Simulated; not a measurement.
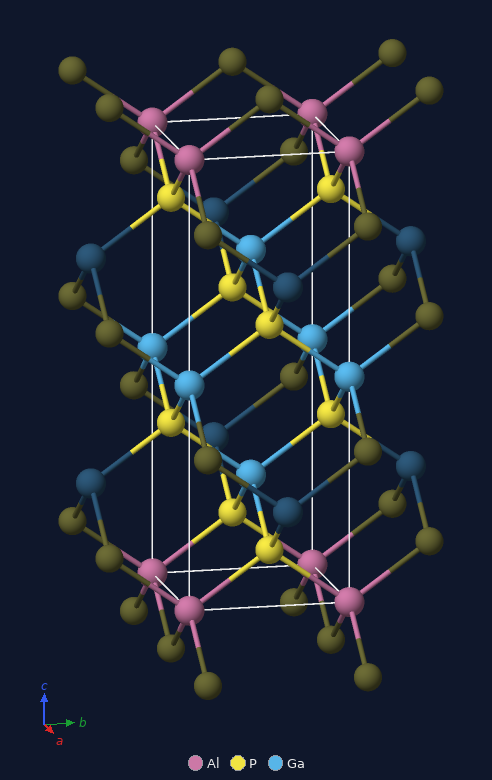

The image is a ball-and-stick drawing of a crystal, viewed slightly off an axis. Lines trace the edges of the conventional unit cell. Outside the box, the atoms bonded to those within are drawn, in fainter colours.

AlGa3P4, space group P-4m2 (No. 115), a = 3.86 Å, b = 3.86 Å, c = 10.90 Å, α = 90.00°, β = 90.00°, γ = 90.00°.

Run with an electronic-structure code, difference of finished runs, DFT, HSE06, plane waves, PAW and these settings: plane waves up to 420 eV.

**How large a gap does the method give, if there is one?**

A semiconductor at this level, with a gap of 2.27 eV.

The initial geometry was a structure type filled with these elements by a generator (whether the compound takes this form wasn't checked). Earlier steps of the study may have refined or changed the cell and positions. It was run through an electronic-structure code as a DFT input.
